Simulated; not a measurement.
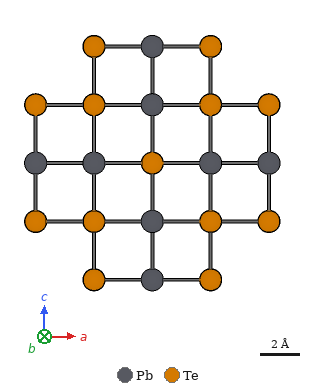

Starting structure of solid TePb (built on the rocksalt type). A ball-and-stick model of the conventional cell (4 times the calculation's cell), seen along the b axis. Lengths and directions refer to the drawn axes.

Level of theory: DFT, PBE, plane waves, PAW.

The input:
```yaml
crystal:
  lattice:
    - [0.0, 3.016651, 3.016651]
    - [3.016651, 0.0, 3.016651]
    - [3.016651, 3.016651, 0.0]
  atoms:
    - { symbol: Pb, position: [0.0, 0.0, 0.0] }
    - { symbol: Te, position: [0.5, 0.5, 0.5] }
kpoints:
  mp_grid: { grid: [6, 6, 6] }
hamiltonian:
  xc: pbe
scf:
  occupations: { method: fermi_dirac, width: 0.02 }
relax:
  f_tol: 0.005
  cell: {}
output:
  write_density: true
  write_potential: true
  elf: true
  volumetric_format: npy
```

Command:
```bash
dft run input.yaml --threads 2 --pin off --max-ram 2211MiB --backend cpu --events-out ev --progress --plain --runs-dir out
```

Q: Where does the relaxation end?

A: No atom moves by more than 0.005 Å relative to the cell. Cell: a = b = c 6.033 → 6.569 Å (+8.9 %). Volume +29.1 %. Some distances before and after: Pb1–Te2 3.017 → 3.285 Å. The space group stays Fm-3m (No. 225). Over 5 accepted moves (7 points after the start) the energy falls by 0.696 eV per cell of the calculation. All forces vanish by symmetry, so only the cell relaxes. The pressure goes from 17.69 to 0.00 GPa. The SCF was repeated twice at an unchanged geometry on a basis and grid sized afresh for the cell, which shifted the energy by 2.8 meV per cell of the calculation at most. Cost: 4.9 s on 2 threads of Arm Neoverse V2 (shared host), peak memory 0.34 GiB.

The structure at the end:

```xyz
2
Lattice="0.0000 3.2847 3.2847 3.2847 0.0000 3.2847 3.2847 3.2847 0.0000" Properties=species:S:1:pos:R:3 pbc="T T T"
Pb    6.5693    6.5693    6.5693
Te    3.2847    3.2847    3.2847
```

The end point in the same view:

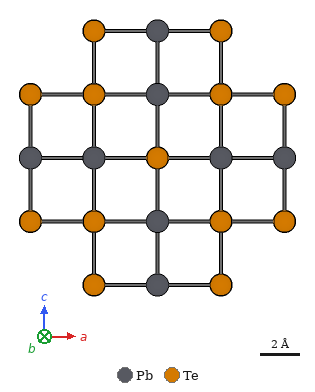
